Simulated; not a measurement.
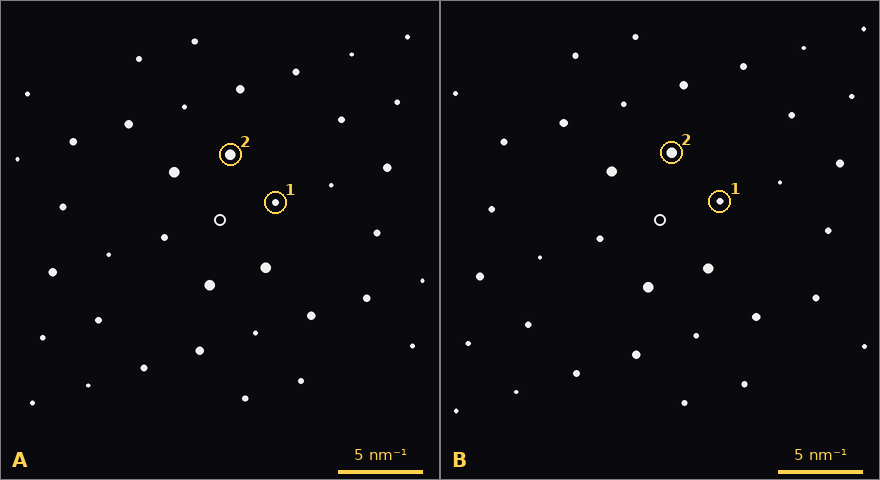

Kinematic electron diffraction patterns (120 kV, B = 0.5 Å², same scale) along [011] of the run's own cell, for the start and the end of one relaxation of NiS with DFT PBEsol, scalar-relativistic, plane waves, PAW. k mesh 12×12×9. The start is a generated model structure, and the relaxation ends in the nearest stationary point of its symmetry, not necessarily the ground state. Spot 1 is -1 0 0 and spot 2 is 0 -1 1 in both.

Start structure:

```
CELL_PARAMETERS angstrom
3.29023 0.00000 0.00000
-1.64512 2.84943 0.00000
0.00000 0.00000 5.36952
ATOMIC_POSITIONS crystal
Ni 0.00000 0.00000 0.00000
S 0.66667 0.33333 0.25000
Ni 0.33333 0.66667 0.50000
S 0.66667 0.33333 0.75000
```

> Which pattern belongs to the start structure, and which to the relaxed one?

A is the start: its cell gives d(1) = 2.849 Å, d(2) = 2.517 Å and an angle of 63.8°. B is the relaxed structure, with d(1) = 2.646 Å (-7.1 %), d(2) = 2.435 Å (-3.3 %) and 62.6°.

> What did the relaxation do to the structure and the energy?

The volume changed by -0.1 % to 12.57 Å³ an atom; the fractional coordinates hardly changed; the space group stayed P6_3/mmc (No. 194); the free energy fell by 96 meV an atom. Relaxed cell: a = 3.056 Å, b = 3.056 Å, c = 6.216 Å, α = 90.00°, β = 90.00°, γ = 120.00°.

Timing: the PBEsol cell relaxation behind this (4 atoms in its input) took 31 s (wall time) on 2 threads of AMD EPYC 7R43 (Zen 3), with a peak memory of 0.49 GiB. Launch command: `dft run input.yaml --threads 2 --pin off --max-ram 4096MiB --backend cpu --events-out ev --progress --plain --runs-dir out`. The host was shared, and the program was a development build.
